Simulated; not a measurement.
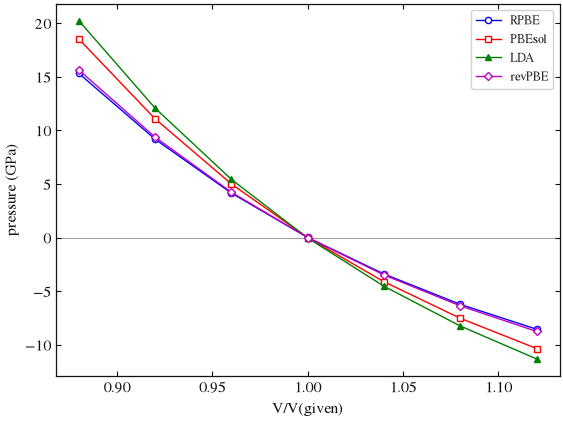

The picture above shows the pressure against V/V(given), with one curve for each functional, for Cr (space group Fd-3m).

How it was computed, with an electronic-structure code: plane-wave DFT, scalar-relativistic PAW made under PBE with cores redone for the functional, no dispersion; the given relaxed cell is scaled uniformly, energy at zero smearing counts from the unscaled cell, pressure at the given Fermi-Dirac smearing is positive in compression. All runs: no spin polarisation.

| setting | value |
| --- | --- |
| wave cutoff | 420 eV |
| smearing width | 0.1 eV |

Settings that differ: RPBE: k mesh 12×12×12; PBEsol: k mesh 12×12×12; LDA: k mesh 18×18×18; revPBE: k mesh 12×12×12; V(given) differs: RPBE 17.12 Å³/atom, PBEsol 15.75 Å³/atom, LDA 15.09 Å³/atom, revPBE 16.97 Å³/atom.

The numbers behind the figure:

RPBE:
```
V/V(given)  pressure (GPa)
      0.88           15.32
      0.92            9.18
      0.96            4.15
      1.00            0.01
      1.04           -3.40
      1.08           -6.23
      1.12           -8.55
```

PBEsol:
```
V/V(given)  pressure (GPa)
      0.88           18.53
      0.92           11.08
      0.96            5.00
      1.00            0.00
      1.04           -4.12
      1.08           -7.53
      1.12          -10.35
```

LDA:
```
V/V(given)  pressure (GPa)
      0.88           20.24
      0.92           12.08
      0.96            5.43
      1.00           -0.04
      1.04           -4.54
      1.08           -8.25
      1.12          -11.32
```

revPBE:
```
V/V(given)  pressure (GPa)
      0.88           15.64
      0.92            9.37
      0.96            4.23
      1.00            0.00
      1.04           -3.49
      1.08           -6.37
      1.12           -8.75
```

Limits of the calculation: held non-magnetic: a magnetic state may lie lower.

Timing: 28 timed runs behind this (inputs of 2 atoms) needed 0.54 to 3.8 s of wall time each (median 1.6 s), on 2 threads of AMD EPYC 9R45 (Zen 5), where recorded. For example: PBEsol equation of state (7 runs), 0.54 to 0.82 s each; RPBE equation of state (7 runs), 0.94 to 1.6 s each; revPBE equation of state (7 runs), 1.6 to 2.3 s each. The times give a sense of scale, and aren't a controlled comparison. Some hosts were shared, and the program was a development build.
